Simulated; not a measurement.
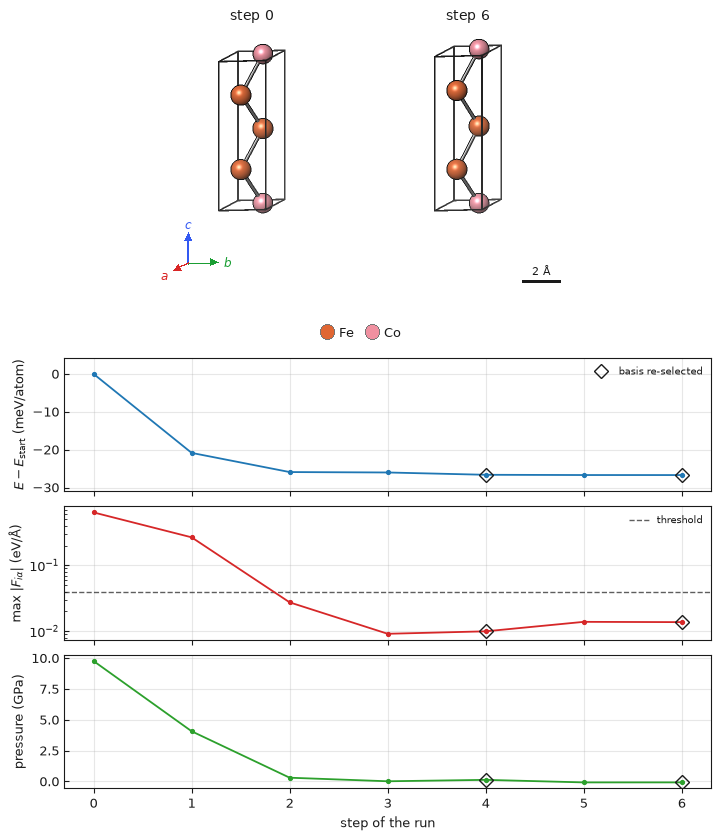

First and last geometry of a relaxation of solid Fe3Co (a generated structure, set up in P-6m2) (coarse preliminary run), with the history of the run. A ball-and-stick model of the cell of the calculation, seen slightly off an axis.

All numbers below come from DFT PBE, scalar-relativistic, plane waves, PAW.

Input file:
```yaml
crystal:
  lattice:
    - [2.50902057, 0.0, 0.0]
    - [-1.25451029, 2.17287555, 0.0]
    - [0.0, 0.0, 8.15385422]
  atoms:
    - { symbol: Fe, position: [0.33333333, 0.66666667, 0.5], spin: 4.0 }
    - { symbol: Fe, position: [0.66666667, 0.33333333, 0.25], spin: 4.0 }
    - { symbol: Fe, position: [0.66666667, 0.33333333, 0.75], spin: 4.0 }
    - { symbol: Co, position: [0.33333333, 0.66666667, 0.0], spin: 3.0 }
basis:
  ecutwfc: 420
kpoints:
  mp_grid: { grid: [6, 6, 2] }
hamiltonian:
  xc: pbe
scf:
  occupations: { method: gaussian, width: 0.1 }
  lower_state_search: "off"
output:
  forces: true
  stress: true
  eigenvalues: true
  populations: true
magnetization:
  spin_polarized: true
relax:
  adjacent_minimum: "off"
  f_tol: 0.04
  max_steps: 70
  cell: { stress_tol: 0.4 }
```

Command:
```bash
dft run input.yaml --threads 4 --pin off --max-ram 8192MiB --backend cpu --events-out ev --progress --plain --runs-dir out
```

> What do the curves and the structures tell?

It converged. The largest moves relative to the cell, 0.048 Å, are those of Fe2 and Fe3. Fe2 goes along −c. Co stays in place. The drawn cell changes as follows: a = b 2.509 → 2.530 Å (+0.8 %), c 8.154 → 8.429 Å (+3.4 %); the volume changes by +5.1 %. Some distances before and after: Fe1–Fe2 2.501 → 2.604 Å, Fe2–Co4 2.501 → 2.525 Å, Fe1–Fe1 2.509 → 2.530 Å, Co4–Co4 2.509 → 2.530 Å. The space group stays P-6m2 (No. 187). The energy falls by 26.7 meV per atom in 4 accepted moves (6 points after the start). The largest force component goes from 0.64 to 0.014 eV/Å. Pressure: 9.77 GPa at the start and −0.07 GPa at the end. The SCF was repeated twice at an unchanged geometry on a basis and grid sized afresh for the cell, which shifted the energy by 0.6 meV per atom at most.

Limits of the set-up: the k-point mesh may be coarse for a cell with partly filled bands.

Timing: the PBE cell relaxation behind this (4 atoms in its input) took 31 s (wall time) on 4 threads of Intel Xeon at 2.5 GHz (Skylake/Cascade Lake), with a peak memory of 0.42 GiB. The host was shared, so the time is rough. The program was a development build.
